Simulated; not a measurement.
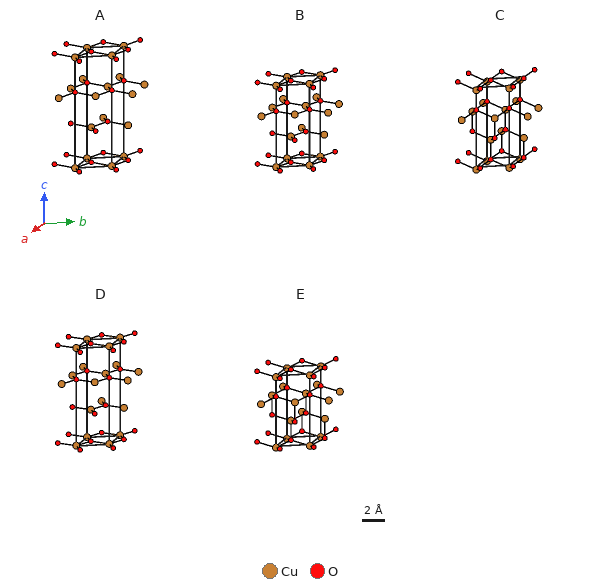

5 geometries from one relaxation of solid CuO (a generated structure, set up in R3m) (coarse preliminary run), in shuffled order. The picture is a ball-and-stick view of the conventional cell (3 times the calculation's cell), seen slightly off an axis. Lengths and directions refer to the drawn axes.

Theory: DFT PBE+D3(BJ), scalar-relativistic, plane waves, PAW. Settings: plane-wave cutoff 420 eV; k-point mesh 6 × 6 × 6; occupations gaussian; smearing width 0.1 eV; collinear spin; cell and atoms relaxed; force threshold 0.04 eV/Å; at most 70 steps.

### Order the frames from highest to lowest energy.

A, D, B, E, C. They are steps 0, 3, 6, 8, 14, at +1.060 eV per cell of the calculation, +0.218 eV per cell of the calculation, +0.141 eV per cell of the calculation, +86.7 meV per cell of the calculation relative to the last. The largest moves relative to the cell, 0.25 Å, are those of Cu and O atoms. By element the largest moves are Cu 0.25 Å, O 0.25 Å. The drawn cell changes as follows: a = b 3.540 → 3.172 Å (−10.4 %), c 10.818 → 7.769 Å (−28.2 %); the volume changes by −42.3 %. Some distances before and after: Cu–O 3.413 → 1.942 Å, Cu–O 2.053 → 1.942 Å. New near contacts form: Cu–O (3.41 → 1.94 Å). Bond angles that change, for instance: O–Cu–O 119.1° → 109.5°, Cu–O–Cu 119.1° → 109.5°. The space group (tolerance 0.01 Å) goes from R3m (No. 160) to F-43m (No. 216). The energy falls by 1.060 eV per cell of the calculation in 12 accepted moves (14 points after the start). Largest force component: 0.48 eV/Å at the start, under 0.0001 eV/Å at the end. Pressure: −16.76 GPa at the start and −0.01 GPa at the end. At 2 points the geometry stayed and the basis and grid were re-selected for the new cell (energy shift of 10.3 meV per cell of the calculation at most each time). The program noted that the starting moments weren't kept. The run may lie on a higher electronic state than the lowest, so the end point isn't shown to be the ground-state structure. The run took 3 min on 1 thread of Arm Neoverse N1, with other jobs on the host, peak memory 0.33 GiB.
